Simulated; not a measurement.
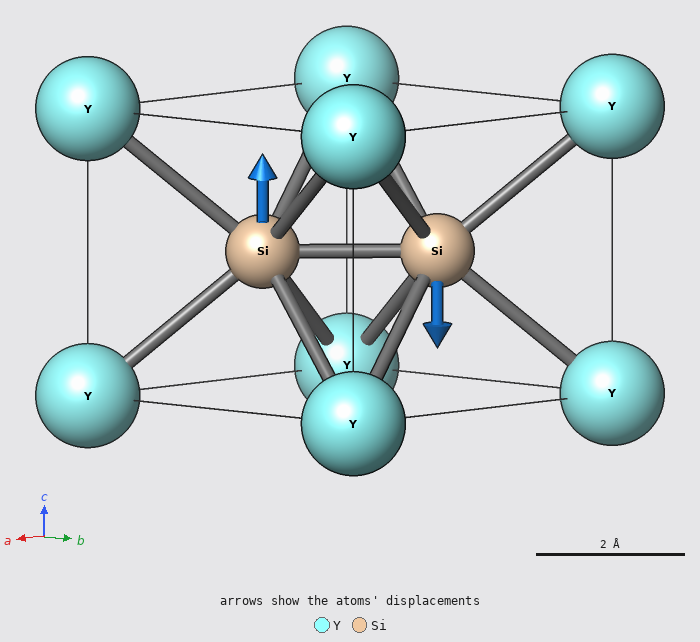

The lowest optical mode of crystalline YSi$_{2}$ (a generated structure), space group P6/mmm (No. 191), at the zone centre. The blue arrows are the displacements of the atoms (eigenvector over the root of the mass), of arbitrary overall length and sign. The picture is a ball-and-stick view of the cell of the calculation, seen from a free direction.

These are results of an electronic-structure code, DFT PBE, scalar-relativistic, plane waves, PAW, not measurements. (plane-wave cutoff 420 eV; k-point mesh 12 × 12 × 12; occupations fermi dirac; smearing width 0.15 eV; no spin polarisation)

The frequencies depend somewhat on the k-mesh and the smearing.

Is this crystal at a minimum with respect to the drawn distortion?

Yes: this softest mode has a real frequency, and so have all others here. That speaks for this wave vector alone: the rest of the zone isn't judged here. This is the B₁g mode at 125 cm⁻¹, the lowest optical level, silent by symmetry (neither infrared- nor Raman-active). The Y atoms stay at rest; all motion is along c; atoms of one kind move against one another, with no net shift of their sublattice.

Cost: the PBE phonon run behind this took 12 min (wall time) on one thread of Arm Neoverse N1, with a peak memory of 0.86 GiB. Command: `dft run input.yaml --threads 1 --pin off --max-ram 2560MiB --backend cpu --events-out ev --progress --plain --runs-dir out`. The host was shared, so the time is rough. The program was a development build.
